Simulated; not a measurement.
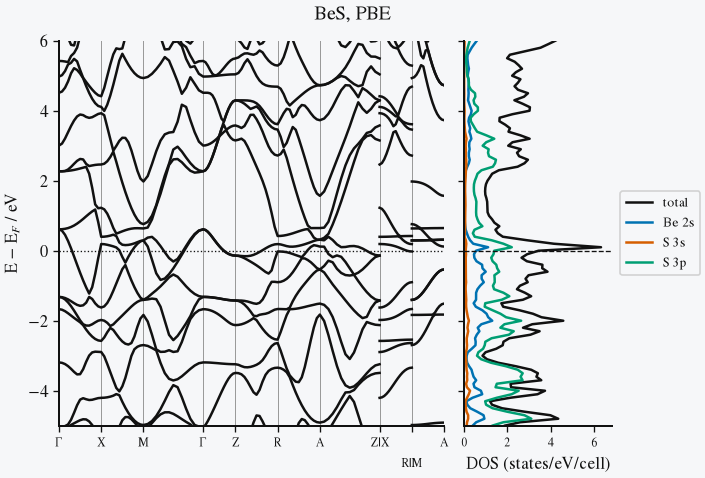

Describe the figure.

Band structure and density of states of BeS, space group P4mm, 6 atoms in the cell. Level of theory: DFT PBE, scalar-relativistic, plane waves, PAW, no spin polarisation, 10×10×8 k mesh, 420 eV cutoff, Gaussian smearing of 0.1 eV. Energies are counted from the Fermi level. The partial curves are projected on Löwdin-orthogonalised atomic shells; they sum to less than the total at higher energies, where shells without a projector contribute.

A metal: 2 bands cross the Fermi level along this path. The last band that the electron count would fill rises to 0.61 eV above the Fermi level at Γ, leaving holes there, and the next band dips to 0.31 eV below it between M and Γ, holding electrons: an overlap of 0.92 eV. At M the nearest levels lie 1.40 eV below and 0.29 eV above the Fermi level. The density of states at the Fermi level isn't well fixed here: it changes fast, and within 0.3 eV it runs from 2.7 to 6.3 per eV and cell.

The structure is an invented one, so it need not be a known or stable phase.

Timing: the PBE single point behind this (6 atoms in its input) took 2.7 min of wall time on one thread of Intel Xeon Platinum 8488C (Sapphire Rapids), with a peak memory of 0.61 GiB. The host was shared, so the time is rough. The program was a development build.
